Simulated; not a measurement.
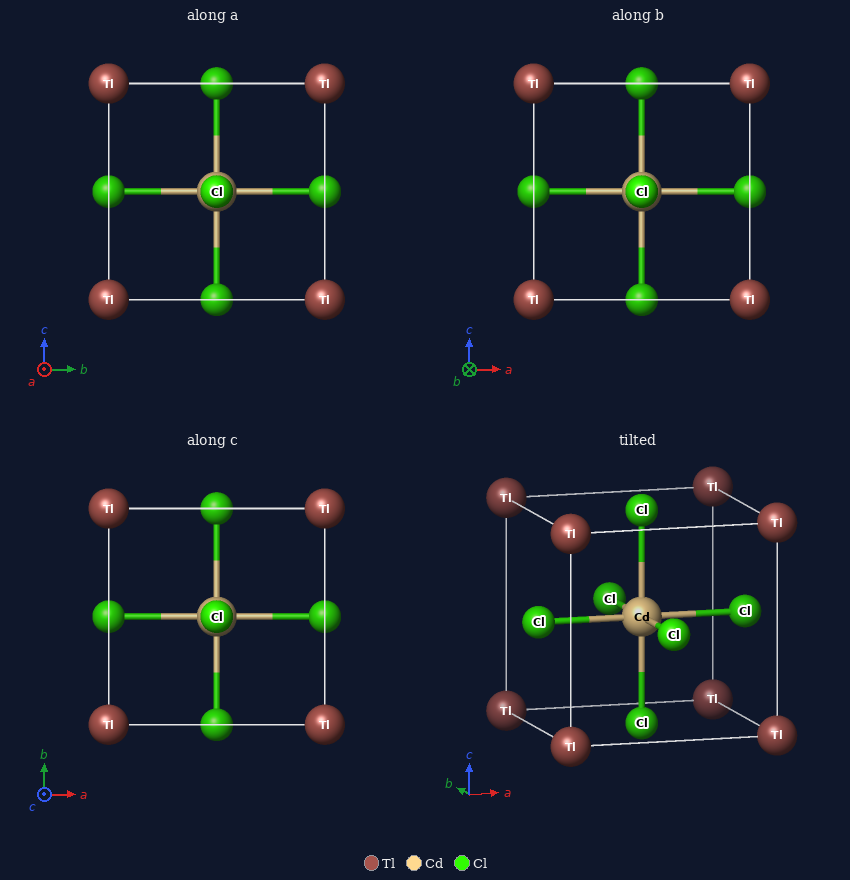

An orthographic ball-and-stick view of the structure, along the a axis, along the b axis, along the c axis and slightly off an axis. The lines enclose the conventional unit cell; boundary atoms appear with their images.

Lattice parameters: a = 5.4449 Å, b = 5.4449 Å, c = 5.4449 Å, α = 90.000°, β = 90.000°, γ = 90.000°.

Question: Give the atomic positions as a CIF in P1 with every atom of the cell.

Answer:
```cif
data_structure
_symmetry_space_group_name_H-M 'P 1'
_symmetry_Int_Tables_number 1
_cell_length_a 5.4449
_cell_length_b 5.4449
_cell_length_c 5.4449
_cell_angle_alpha 90.000
_cell_angle_beta 90.000
_cell_angle_gamma 90.000
_cell_volume 161.43
loop_
_atom_site_label
_atom_site_type_symbol
_atom_site_fract_x
_atom_site_fract_y
_atom_site_fract_z
_atom_site_occupancy
Tl1 Tl 0.0000 0.0000 0.0000 1
Cd1 Cd 0.5000 0.5000 0.5000 1
Cl1 Cl 0.5000 0.5000 0.0000 1
Cl2 Cl 0.5000 0.0000 0.5000 1
Cl3 Cl 0.0000 0.5000 0.5000 1
```

It derives from a structure type filled with these elements by a generator (whether the compound takes this form wasn't checked). Earlier steps of the study may have refined or changed the cell and positions. An electronic-structure calculation with the program was run on it.

At this level of theory the cell isn't at rest (stretched, at -4 GPa), so its distances can differ from those at equilibrium, the more so the softer the solid.

Timing: the PBEsol single point behind this (5 atoms in its input) took 7.1 s on one thread (processor not recorded). Command: `dft run input.yaml --threads 1 --pin off --max-ram 1228MiB --backend cpu --events-out ev --progress --plain --runs-dir out`. The program was a development build.
